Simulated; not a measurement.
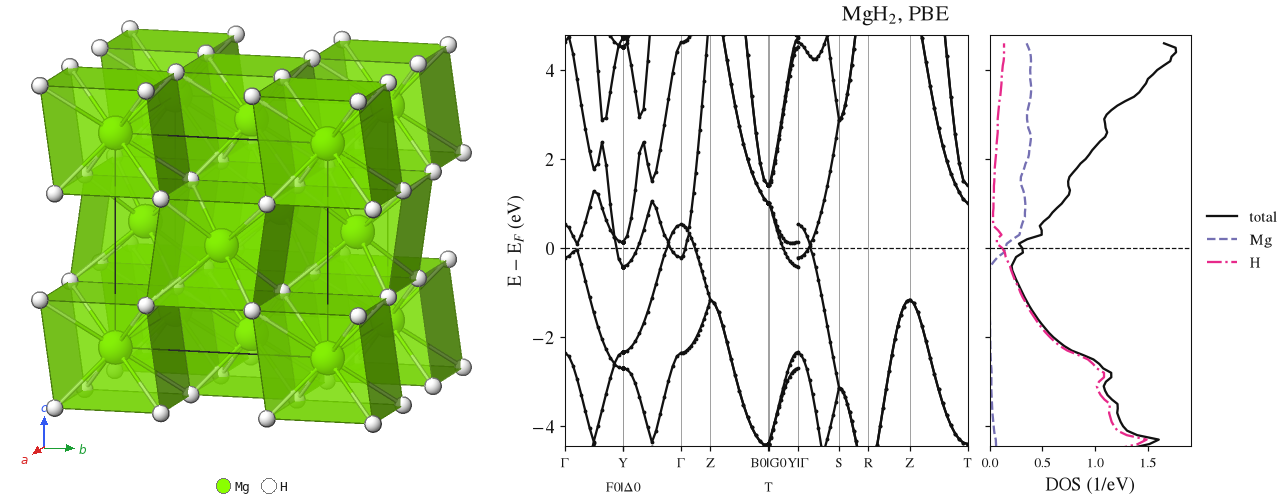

Band structure and density of states of MgH₂, space group Cmce (No. 64), 6 atoms in the cell, beside the structure. Level of theory: DFT PBE, scalar-relativistic, plane waves, PAW, no spin polarisation, 12×12×8 k mesh, 420 eV cutoff. Energies are counted from the Fermi level. The partial curves are projected on Löwdin-orthogonalised atomic shells; they sum to less than the total at higher energies, where shells without a projector contribute.

A metal: 2 bands cross the Fermi level along this path. The last band that the electron count would fill rises to 0.33 eV above the Fermi level between Γ and Z, leaving holes there, and the next band dips to 0.41 eV below it at Y, holding electrons: an overlap of 0.74 eV. The density of states at the Fermi level is about 0.3 per eV and cell (mean within 0.25 eV), or 0.05 per atom. By projected weight, the states within 0.3 eV of the Fermi level are Mg (50 %) and H (50 %).

The structure is an invented one, so it need not be a known or stable phase.

Cost: the PBE single point behind this (6 atoms in its input) took 45 s of wall time on one thread of Intel Xeon Platinum 8488C (Sapphire Rapids), with a peak memory of 0.64 GiB. The host was shared, and the program was a development build.
